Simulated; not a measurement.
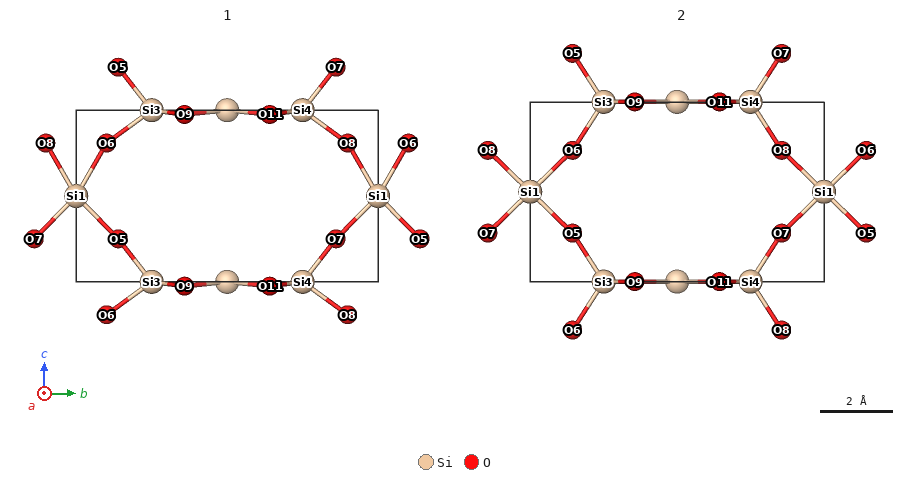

Two geometries of solid SiO2 (a generated structure, set up in Pmm2) (coarse preliminary run), drawn at one scale. One is the start of a relaxation, the other its converged end. The picture is a ball-and-stick view of the cell of the calculation, seen along the a axis.

Level of theory: DFT PBE, scalar-relativistic, plane waves, PAW. Settings: plane-wave cutoff 420 eV; k-point mesh 4 × 2 × 4; occupations gaussian; smearing width 0.1 eV; no spin polarisation; cell and atoms relaxed; force threshold 0.04 eV/Å; at most 70 steps.

Q: Which geometry has the lower energy?

A: Structure 2 is the relaxed one. The energy falls by 6.316 eV per cell of the calculation in 6 accepted moves (8 points after the start). The largest force component goes from 9 to 0.0046 eV/Å. Pressure: 16.24 GPa at the start and 0.06 GPa at the end. The SCF was repeated twice at an unchanged geometry on a basis and grid sized afresh for the cell, which shifted the energy by 66.6 meV per cell of the calculation at most. The largest moves relative to the cell, 0.53 Å, are those of O atoms. Largest moves by element: O 0.53 Å, Si 0.01 Å. Cell: a = c 4.823 → 5.049 Å (+4.7 %), b 8.481 → 8.255 Å (−2.7 %). Volume +6.7 %. Among the contacts that change: O–O 1.708 → 2.378 Å, O–Si 1.526 → 1.619 Å, O–Si 1.716 → 1.663 Å, O–Si 1.567 → 1.619 Å. Among the angles between lasting bonds that change: O–Si–O 59.7° → 91.3°, O–Si–O 88.2° → 114.6°, O–Si–O 105.7° → 88.7°. The space group (tolerance 0.01 Å) goes from Pmm2 (No. 25) to P4_2/mmc (No. 131). The run took 120 s on 1 thread of Intel(R) Xeon(R) Platinum 8259CL CPU @ 2.50GHz (Skylake/Cascade Lake) (shared host), peak memory 0.5 GiB.
